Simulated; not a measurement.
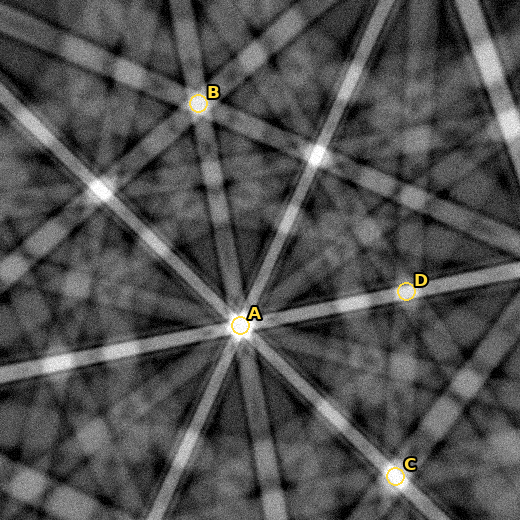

Simulated Kikuchi (electron backscatter) pattern at 20 kV: kinematic bands of width 2θ(Bragg) in gnomonic projection, seen from the camera side; the frame spans ±37° from its centre. Crystal: PaC, space group Fm-3m (No. 225), a = 5.036 Å. Structure: the input geometry of an electronic-structure calculation (not necessarily at equilibrium); the starting structure was generated, so it need not be a known form of this composition.

Pole A is [110] and pole B is [111].

**Index the poles C and D.**

C is [12-1], 30.0° from A and 61.9° from B. D is [130], 26.6° from A and 43.1° from B.

**Which band joins A and B, and how wide is it?**

It comes from the planes common to both zones. The strongest order is 2 -2 0 with d = 1.780 Å, so the band is 2θ = 2.8° wide (λ = 0.0859 Å).

A run of the calculation behind this (2 atoms in its input, 2 SCF iterations) took 6.3 s of wall time on 4 threads (processor not recorded). The program was a development build.
